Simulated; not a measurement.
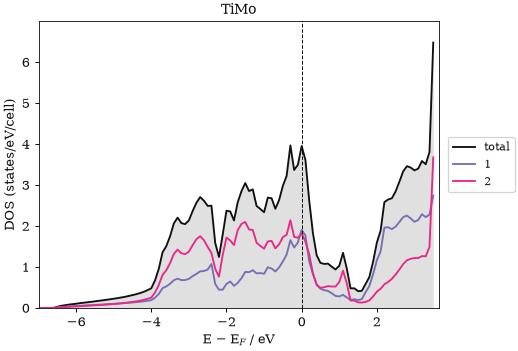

Density of states. Energies are counted from the Fermi level. The partial curves are projected on Löwdin-orthogonalised atomic shells.

Calculation on TiMo, space group Pm-3m, 2 atoms in the cell.

DFT r2SCAN, scalar-relativistic, plane waves, PAW, no spin polarisation, 18×18×18 k mesh, 500 eV cutoff.

Assign each number in the legend. The candidates: Mo, Ti.

1 is Ti; 2 is Mo.

What is the density of states at the Fermi level?

It is a metal. The density of states at the Fermi level isn't well fixed here: it changes fast, and within 0.3 eV it runs from 1.8 to 4 per eV and cell.

The structure is an invented one, so it need not be a known or stable phase. The run has no spin polarisation, and a density of states this high at the Fermi level may favour a magnetic state.

The r2SCAN single point behind this (2 atoms in its input) took 34 s of wall time on one thread of Intel Xeon at 2.7 GHz, with a peak memory of 0.52 GiB. The host was shared with other jobs. The program was a development build.
